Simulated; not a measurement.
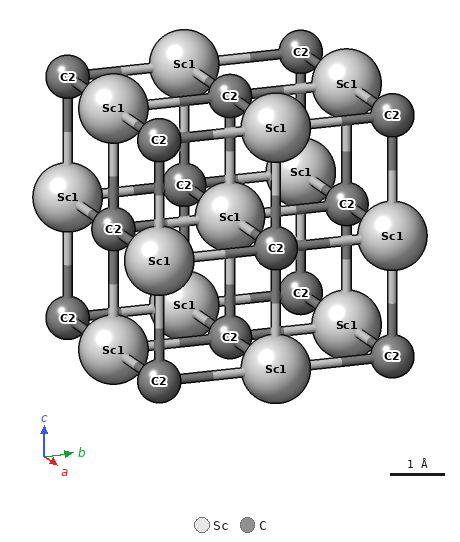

Figure 1. The input geometry (ball-and-stick view of the cell 4 times as large as that of the calculation, set on its symmetry axes, seen slightly off an axis; atoms are numbered from 1 in the order of the input). An atom can appear more than once, as a periodic image.

## Single-point calculation, with input and output: ScC

The run: single-point calculation of ScC (Fm-3m, 2 atoms in the cell). Method and program: DFT, PBE, plane waves, PAW, no spin polarisation.

The structure was built on a prototype by a generator; it need not be a known phase. Some settings of this run were made unusual or wrong on purpose. Figures and captions count atoms from 1; the log counts them from 0 in places.

**Input**
```yaml
crystal:
  lattice:
    - [0.0, 2.3403956552, 2.3403956552]
    - [2.3403956552, 0.0, 2.3403956552]
    - [2.3403956552, 2.3403956552, 0.0]
  atoms:
    - { symbol: Sc, position: [0.5, 0.5, 0.5] }
    - { symbol: C, position: [0.0, 0.0, 0.0] }
basis:
  ecutwfc: 420
  ecutrho_ratio: 4
kpoints:
  mp_grid: { grid: [12, 12, 12] }
hamiltonian:
  xc: pbe
scf:
  occupations: { method: gaussian, width: 0.05 }
  mixing: { algorithm: broyden, beta: 1.0, ndim: 1, preconditioner: none }
  max_iter: 75
output:
  forces: true
  stress: true
```

Hardware: 2 threads of Intel Xeon (Sapphire Rapids), 32 GiB of memory available, shared host.

Launch command:
```bash
dft run input.yaml --threads 2 --pin off --max-ram 2662MiB --backend cpu --events-out ev --progress --plain --runs-dir out
```

**What the program printed**
```
Engine: dft, x86_64-unknown-linux-gnu
Pseudopotentials: kind: paw
Pseudopotential: Sc, paw, valence charge 11, recommended cutoff 420 eV (normal), Sc.paw
Pseudopotential: C, paw, valence charge 4, recommended cutoff 420 eV (normal), C.paw
Functional definition: PBE
  parameter kappa = 0.804
  parameter beta = 0.06672455060314922
  exchange = pbe_x(kappa = kappa, mu = beta*pi^2/3)
  correlation = pbe_c(beta = beta)
Crystal: 2 atoms, lattice volume = 25.639 Å³
Basis set: ecut = 420 eV, 531 PW (Γ), exchange–correlation on 48×48×48 points (8 copies of the dense FFT grid, shifted against one another)
Bands: 12, of which v1, the nominal top of the filled ones, is band 8 counted from 1 (7 counted from 0)
Symmetry: 48 space group operations
Space group: Fm-3m (ITA 225), of the structure as read, at distance tolerance 2.9e-5 Å
k-points: 72 of 1728
Non-local potential: Sc, projectors of the file, l = 0: 3, l = 1: 2, l = 2: 3, l = 3: 1
Non-local potential: C, projectors of the file, l = 0: 2, l = 1: 2, l = 2: 1
PAW form: soft (Blöchl's): semilocal exchange-correlation on the pseudo side does not see the compensation charge
PAW one-centre angular grid: Sc, 590 points (default); XC on 64 Gauss nodes
PAW one-centre angular grid: C, 110 points (default); XC on 64 Gauss nodes
Initial density: superposition of atomic densities (neutral atoms: chi_scale 0, normalization atom), corrected by the library's trained network
Initial wavefunctions: pseudopotential atomic-orbital guess
Functional: x = pbe(κ = 0.804, μ = 0.2195149727645171), c = pbe(β = 0.06672455060314922)
SCF iter   1: F=—  HF=-2387.046058 eV  |F-HF|=—  |Δ(HF+E_count)|=         —  Δρ=3.22e-3  dr2=3.52e-3  ethr=1.77e-3  ⟨swp⟩=4.1  Hψ=4109  notcnv=0
SCF iter   2: F=—  HF=-2387.049810 eV  |F-HF|=—  |Δ(HF+E_count)|=   3.75e-3  Δρ=8.02e-3  dr2=2.26e-2  ethr=2.35e-5  ⟨swp⟩=2.5  Hψ=2134  notcnv=0  defer=32  κ⁻¹=1.0e0(r=1)
SCF iter   3: F=—  HF=-2387.044492 eV  |F-HF|=—  |Δ(HF+E_count)|=   5.32e-3  Δρ=2.68e-4  dr2=1.89e-5  ethr=2.35e-5  ⟨swp⟩=2.4  Hψ=1580  notcnv=0  defer=32  κ⁻¹=1.0e0(r=1)
SCF iter   4: F=—  HF=-2387.044488 eV  |F-HF|=—  |Δ(HF+E_count)|=   3.69e-6  Δρ=1.62e-4  dr2=5.43e-6  ethr=1.26e-7  ⟨swp⟩=2.0  Hψ=1352  notcnv=0  defer=33  κ⁻¹=1.0e0(r=1)
SCF iter   5: F=—  HF=-2387.044486 eV  |F-HF|=—  |Δ(HF+E_count)|=   2.28e-6  Δρ=6.53e-5  dr2=1.47e-6  ethr=3.62e-8  ⟨swp⟩=2.0  Hψ=1351  notcnv=0  defer=33  κ⁻¹=1.0e0(r=1)
SCF iter   6: F=—  HF=-2387.044487 eV  |F-HF|=—  |Δ(HF+E_count)|=   1.72e-6  Δρ=1.56e-4  dr2=8.54e-6  ethr=9.78e-9  ⟨swp⟩=2.0  Hψ=1304  notcnv=0  defer=33  κ⁻¹=1.0e0(r=1)
SCF iter   7: F=-2387.044485 eV  HF=-2387.044485 eV  |F-HF|=2.59e-8  |Δ(HF+E_count)|=   2.06e-6  Δρ=1.16e-5  dr2=2.80e-8  ethr=6.67e-10  ⟨swp⟩=2.5  Hψ=3083  notcnv=0
SCF 1 converged in 7 iterations: F = -2387.044485 eV  dr2 = 2.80e-8
  greatest PAW one-centre occupation: 0.998 electrons in one spin orbital (limit 2), on the Sc atom at site 0 (counted from 0), in its partial waves of l = 0
```

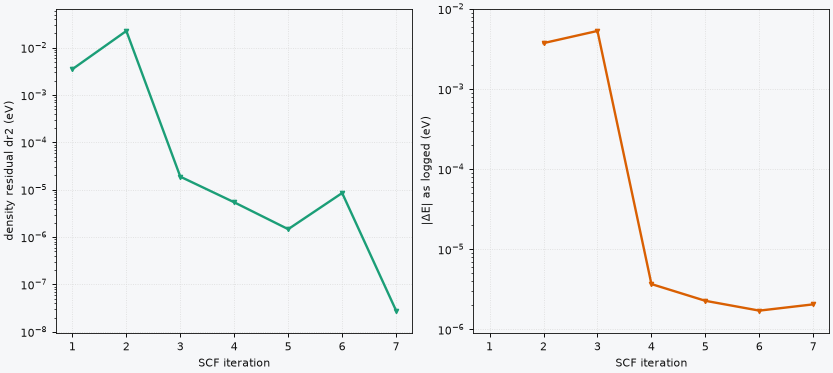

Figure 2. Convergence of the self-consistent field: density residual dr2 and size of the energy change against the SCF iteration. The residual falls unevenly and jumps up by a factor of two or more 2 times on the way down.

```
SCF converged after 7 iterations
Stability not checked: this state was not tested for a lower state beside it, because the mixer in use, unlike msr1, does not test its closes by its own steps (another_mixer; see scf.mixing.algorithm and scf.lower_state_search)
Free energy (F): -2387.044485 eV
Harris-Foulkes:  -2387.044485 eV  (|F-HF|=2.59e-8)
Internal energy: -2387.042696 eV  (E = F + TS)
E sigma→0 (E₀):  -2387.043590 eV
Entropy (-TS):   -0.001790 eV (-0.895 meV/atom)
Fermi energy:    10.412992 eV
--- Per-component energies (eV) ---
  E_band       = -118.618234
  E_kinetic    = 348.675673
  E_local      = -782.265810  (includes V_loc(G=0)·N_el)
  E_nonlocal   = 107.904968
  E_hartree    = 258.817998
  E_xc         = -153.147453
  E_vxc        = -189.747009  (∫ρ·V_xc dr)
  E_paw        = -1053.362892  (= ΣΔE_a)
  E_vpaw       = -120.816720  (= ΣTr[D̂ρ^β])
  E_aug_tail   = 0.000016  (compensation charges beyond the density's cutoff)
  E_ewald      = -1113.665194
  E_smearing   = -0.001790  (= −TS)
  E_closure    = 0.000000  (closes the sum)
  Σ components = -2387.044485   (vs F -2387.044485, Δ=0.00e0)
--- Forces (eV/Å), atoms counted from 1 ---
  atom   1  Sc     0.00000000     0.00000000     0.00000000
  atom   2  C     -0.00000000     0.00000000     0.00000000
  max |Σ_I F_I| component: 5.40e-29 eV/Å
--- Stress (GPa, compression-positive) ---
        0.012378       0.000000      -0.000000
        0.000000       0.012378      -0.000000
        0.000000       0.000000       0.012378
  P = ⅓ Tr σ = 0.0124 GPa (0.124 kbar)
```

**Outcome**

- outcome: converged
- space group (tolerance 0.01 Å): Fm-3m (225)
- electrons treated: 15
- free energy: −2387.0445 eV
- Fermi energy: 10.413 eV
- pressure: 0.01 GPa
- largest force (length of the vector): under 0.001 eV/Å
- wall time: 0.69 s (CPU time 1.2 s)
- peak memory: 0.36 GiB

**Remarks**

This input holds a deliberate fault: mixing far too strong (`scf.mixing`). It hardly changed the energy here: the run converged to that of the sound run within 1 meV per atom.
